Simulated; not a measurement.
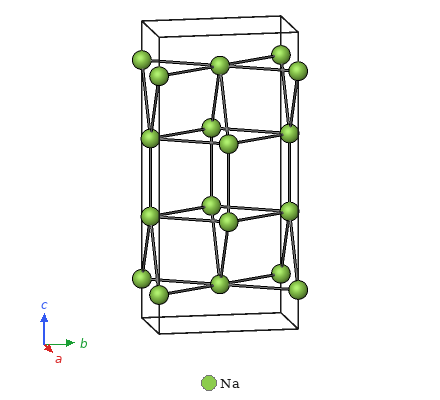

Na (Fmmm, No. 69): coordinates from a relaxation with the program, DFT r2SCAN, scalar-relativistic, plane waves, PAW; the starting structure was generated, so it need not be a known form of this composition.

```cif
data_structure
_symmetry_space_group_name_H-M 'Fmmm'
_symmetry_Int_Tables_number 69
_cell_length_a 3.8609
_cell_length_b 6.1133
_cell_length_c 13.0235
_cell_angle_alpha 90.000
_cell_angle_beta 90.000
_cell_angle_gamma 90.000
_cell_volume 307.39
loop_
_atom_site_label
_atom_site_type_symbol
_atom_site_symmetry_multiplicity
_atom_site_Wyckoff_symbol
_atom_site_fract_x
_atom_site_fract_y
_atom_site_fract_z
_atom_site_occupancy
Na1 Na 8 i 0.00000 0.00000 0.13141 1
```

> What will a dark-field STEM-like image along [010] show? Simulation: incoherent imaging, intensity Z^1.8 per atom, probe width 0.98 Å, thin sample. The probe carries 15 % of its weight in a tail 2.5 times as wide. Shot noise and a slight drift were added.

The columns repeat on a rectangular net of 1.93 × 6.51 Å (plane group p2mm). All columns are alike (Na). The shortest distance between visible columns is 1.93 Å in projection. Along the beam the structure repeats every 6.11 Å (by the cell; the image doesn't show it).

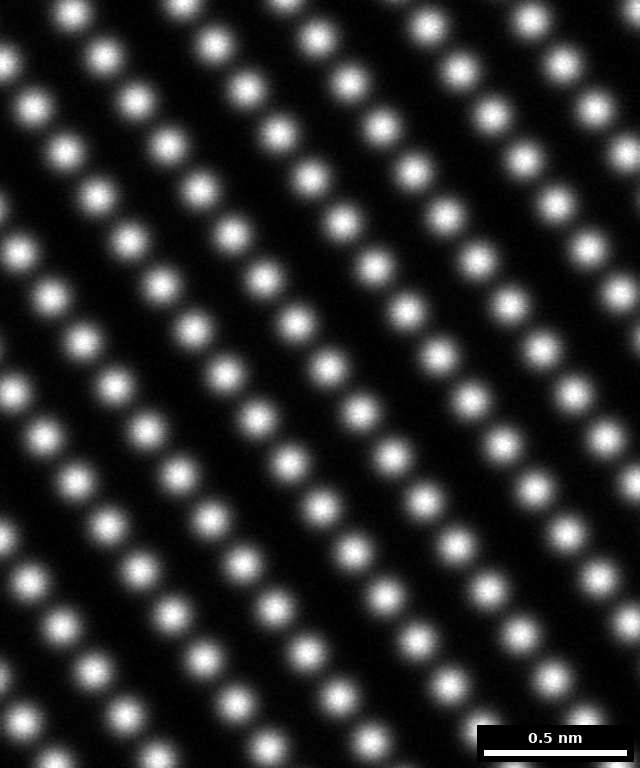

The simulated image.

The r2SCAN cell relaxation behind this (4 atoms in its input) took 22 min on one thread (processor not recorded). The program was a development build.
